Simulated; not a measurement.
## Geometry relaxation of AlGa2N2 (part 2 of 2)

Continued. System: AlGa2N2 (5 atoms in the cell). Method: DFT PBE, scalar-relativistic, plane waves, PAW, no spin polarisation; cutoff 420 eV, 12×12×12 k-mesh, Gaussian smearing of 0.1 eV. The structure was made by a generator, so it may or may not be a known phase.

Geometry of the input (Å; fractional positions):
```
-2.0620  2.0620  4.6290
2.0620  -2.0620  4.6290
2.0620  2.0620  -4.6290
Al 0.0000  0.0000  0.0000
Ga 0.7500  0.2500  0.5000
Ga 0.2500  0.7500  0.5000
N  0.1993  0.1993  0.0000
N  0.8007  0.8007  0.0000
```

```
basis re-selected at this cell: Δ(F+E_penalty+E_count) = -1.633e-3 eV, ΔP = +0.028 GPa vs the last step (what re-selecting the basis moved, of the pressure what is left beyond the Pulay correction that the steps carried, after the strain that the cell walked since its last selection, with what the two solves' SCF thresholds leave and, on support functions, any second-order correction that the steps lacked; it is no measure of the basis error at this ecutwfc). This SCF's stress stands 4.46e-2 GPa from its target on what of the cell is left free (relax.cell.stress_tol is 5.00e-2 GPa) and its largest allowed force component is 7.88e-3 eV/Å (relax.f_tol is 1.00e-2 eV/Å): within both
SCF converged after 6 iterations
Free energy (F): -8869.808196 eV
Harris-Foulkes:  -8869.808196 eV  (|F-HF|=7.28e-12)
Internal energy: -8869.800158 eV  (E = F + TS)
E sigma→0 (E₀):  -8869.804177 eV
Entropy (-TS):   -0.008038 eV (-1.608 meV/atom)
Fermi energy:    7.749105 eV
--- Per-component energies (eV) ---
  E_band       = -144.456809
  E_kinetic    = 511.247753
  E_local      = -5381.398119  (includes V_loc(G=0)·N_el)
  E_nonlocal   = 956.152717
  E_hartree    = 2467.589661
  E_xc         = -295.124438
  E_vxc        = -293.899093  (∫ρ·V_xc dr)
  E_paw        = -4703.498526  (= ΣΔE_a)
  E_vpaw       = -871.739301  (= ΣTr[D̂ρ^β])
  E_aug_tail   = -0.000044  (compensation charges beyond the density's cutoff)
  E_ewald      = -2424.769161
  E_smearing   = -0.008038  (= −TS)
  E_closure    = -0.000000  (closes the sum)
  Σ components = -8869.808196   (vs F -8869.808196, Δ=0.00e0)
--- Forces (eV/Å), atoms counted from 1 ---
  atom   1  Al    -0.00000000     0.00000000    -0.00000000
  atom   2  Ga     0.00000000    -0.00000000     0.00000000
  atom   3  Ga     0.00000000     0.00000000     0.00000000
  atom   4  N      0.00000000     0.00000000    -0.00788163
  atom   5  N      0.00000000     0.00000000     0.00788163
  max |Σ_I F_I| component: 1.11e-16 eV/Å
--- Stress (GPa, compression-positive) ---
        0.044568       0.000000       0.000000
        0.000000       0.044568       0.000000
        0.000000       0.000000       0.008919
  P = ⅓ Tr σ = 0.0327 GPa (0.327 kbar)
--- Band table (eV; the first three rows and the last of 163) ---
  k-point 0: bands = ["-9.7249", "-9.1816", "-7.9180", "-7.8382", "-7.8382", "-7.7250", "-7.7250", "-7.7110", "-7.6370", "-7.5571", "-7.5090", "-5.6669", "1.1315", "1.1315", "1.5904", "2.6876", "3.8502", "3.8502", "4.0750", "5.5640", "9.4894", "10.2992", "10.4856", "10.8298", "10.8298"]
  k-point 1: bands = ["-9.6596", "-9.1512", "-7.9092", "-7.8439", "-7.8306", "-7.7369", "-7.7272", "-7.7146", "-7.6499", "-7.5447", "-7.5262", "-5.7654", "0.8644", "1.1713", "1.5165", "2.9074", "3.0101", "3.8433", "4.9252", "6.0366", "8.9790", "9.9556", "10.4043", "11.1470", "11.6010"]
  k-point 2: bands = ["-9.4745", "-9.0620", "-7.8986", "-7.8418", "-7.8107", "-7.7686", "-7.7488", "-7.7149", "-7.6838", "-7.5674", "-7.5123", "-6.0326", "0.3055", "1.1452", "1.3410", "2.3211", "3.4450", "3.8044", "5.7697", "7.1907", "8.3906", "9.6624", "10.2023", "11.4864", "12.9378"]
  k-point 162: bands = ["-9.5922", "-9.2567", "-7.9176", "-7.8350", "-7.8350", "-7.7258", "-7.7258", "-7.7162", "-7.6370", "-7.5090", "-7.4606", "-5.9221", "0.9576", "0.9846", "0.9846", "2.5657", "4.0624", "4.0624", "5.0945", "6.8084", "7.5690", "11.5989", "11.6645", "11.6645", "12.0766"]
--- Relaxed structure (3 steps of the walk, 3 accepted, 1 SCFs on fresh bases) ---
  F+E_penalty+E_count = -8869.80819594 eV   max|allowed force component| = 7.882e-3 eV/Å   (the final SCF, on the basis selected at the relaxed cell)
  cell:  # Å, volume = 79.6337 Å³
    - [-2.070345611031353, 2.070345611031353, 4.644628956138519]
    - [2.070345611031353, -2.070345611031353, 4.644628956138519]
    - [2.070345611031353, 2.070345611031353, -4.644628956138519]
  atoms:
    - { symbol: Al, position: [6.55815615384177e-20, 6.558156153841765e-20, -2.2328409149754388e-35] }
    - { symbol: Ga, position: [0.75, 0.25, 0.5] }
    - { symbol: Ga, position: [0.25, 0.75, 0.5] }
    - { symbol: N, position: [0.1979533002132834, 0.1979533002132834, 1.4582131709195778e-35] }
    - { symbol: N, position: [0.8020466997867165, 0.8020466997867165, 4.0654423184302895e-35] }
```

Trajectory as extended XYZ (Å, eV, eV/Å), 4 frames, from step=1 to step=4:
```
5
Lattice="-2.0620 2.0620 4.6290 2.0620 -2.0620 4.6290 2.0620 2.0620 -4.6290" Properties=species:S:1:pos:R:3:forces:R:3 step=1 energy=-8869.80527 pressure_GPa=0.52
Al    0.0000    0.0000    0.0000    0.0000   0.0000   0.0000
Ga    0.0000    2.0620    2.3145    0.0000   0.0000   0.0000
Ga    2.0620    0.0000    2.3145    0.0000   0.0000   0.0000
N     0.0000    0.0000    1.8454    0.0000   0.0000  -0.0975
N     0.0000    0.0000    7.4126    0.0000   0.0000   0.0975
5
Lattice="-2.0649 2.0649 4.6346 2.0649 -2.0649 4.6346 2.0649 2.0649 -4.6346" Properties=species:S:1:pos:R:3:forces:R:3 step=2 energy=-8869.80615 pressure_GPa=0.29
Al    0.0000    0.0000    0.0000    0.0000   0.0000   0.0000
Ga    0.0000    2.0649    2.3173    0.0000   0.0000   0.0000
Ga    2.0649    0.0000    2.3173    0.0000   0.0000   0.0000
N     0.0000    0.0000    1.8443    0.0000   0.0000  -0.0832
N     0.0000    0.0000    7.4249    0.0000   0.0000   0.0832
5
Lattice="-2.0703 2.0703 4.6446 2.0703 -2.0703 4.6446 2.0703 2.0703 -4.6446" Properties=species:S:1:pos:R:3:forces:R:3 step=3 energy=-8869.80656 pressure_GPa=0.01
Al    0.0000    0.0000    0.0000    0.0000   0.0000   0.0000
Ga    0.0000    2.0703    2.3223    0.0000   0.0000   0.0000
Ga    2.0703    0.0000    2.3223    0.0000   0.0000   0.0000
N     0.0000    0.0000    1.8388    0.0000   0.0000  -0.0082
N     0.0000    0.0000    7.4504    0.0000   0.0000   0.0082
5
Lattice="-2.0703 2.0703 4.6446 2.0703 -2.0703 4.6446 2.0703 2.0703 -4.6446" Properties=species:S:1:pos:R:3:forces:R:3 step=4 energy=-8869.80820 pressure_GPa=0.03
Al    0.0000    0.0000    0.0000    0.0000   0.0000   0.0000
Ga    0.0000    2.0703    2.3223    0.0000   0.0000   0.0000
Ga    2.0703    0.0000    2.3223    0.0000   0.0000   0.0000
N     0.0000    0.0000    1.8388    0.0000   0.0000  -0.0079
N     0.0000    0.0000    7.4504    0.0000   0.0000   0.0079
```

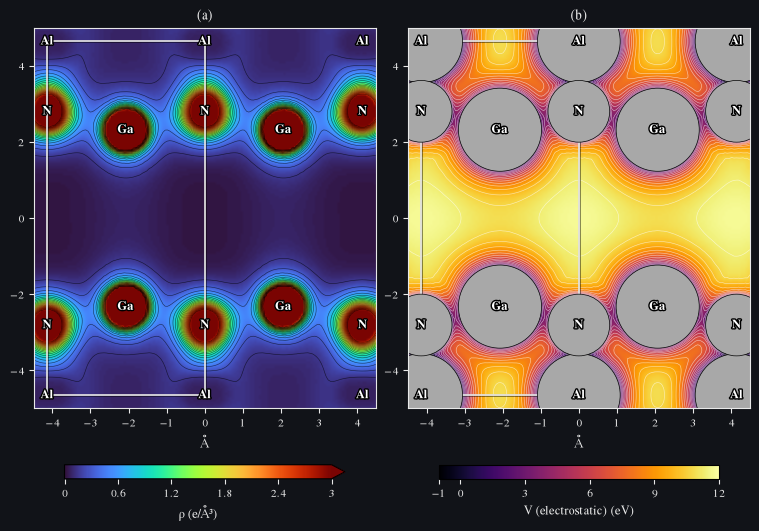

**Figure 1.** (a) valence charge density (pseudo); (b) electrostatic potential (local pseudopotential plus Hartree) felt by an electron on the (100) plane of the conventional cell. Grey discs, where drawn, cover atomic cores. Atoms in the plane: Al, Ga and N. Al–N (1.84 Å): ρ at the midpoint is about 0.76 e/Å³. Ga–N (2.13 Å): ρ at the midpoint is about 0.51 e/Å³. Away from the nuclei the density in this plane falls to 0.02 e/Å³ at its lowest. Outside the cores the potential energy rises away from the atoms and is highest about 2.8 Å from the nearest atoms; outside the discs it spans about 12 eV, and its zero is arbitrary. In a PAW calculation such maps are meaningful between the atoms, not at the nuclei.

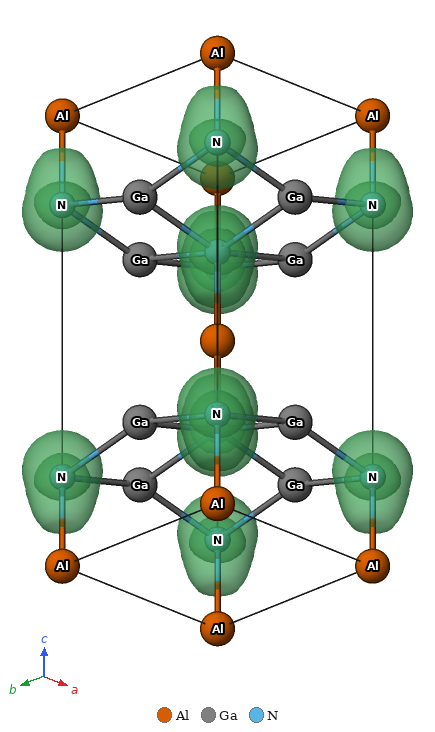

**Figure 2.** Isosurface of the electron localisation function at 0.75 (green), seen at an oblique angle. Only the valence region is drawn (cores and ρ < 0.01 e/Å³ removed). Sticks mark near contacts. The outline is the cell set on symmetry axes. Along the contacts the grid gives the following. Al–N (1.84 Å): the ELF is about 0.90 at the midpoint. Ga–N (2.13 Å): the ELF is about 0.35 at the midpoint; a polar contact without a shared pair, in a metal.

Key numbers:

- outcome: converged
- space group (tolerance 0.01 Å): I4/mmm (139)
- electrons treated: 39
- free energy: −8869.8082 eV
- Fermi energy: 7.749 eV
- gap on the k-point mesh: none (metallic)
- pressure: 0.03 GPa
- final volume: 79.63 Å³
- largest force (length of the vector) at the end: 0.008 eV/Å
- final cell: a = 5.490 Å, b = 5.490 Å, c = 5.490 Å, α = 135.69°, β = 135.69°, γ = 64.45°
- wall time: 2.7 min
- peak memory: 0.6 GiB

Notes:

The cell holds an odd number of electrons but the run has no spin polarisation.

Hardware: one thread of Intel Xeon at 2.5 GHz (Skylake/Cascade Lake). The host was shared, and the program was a development build.
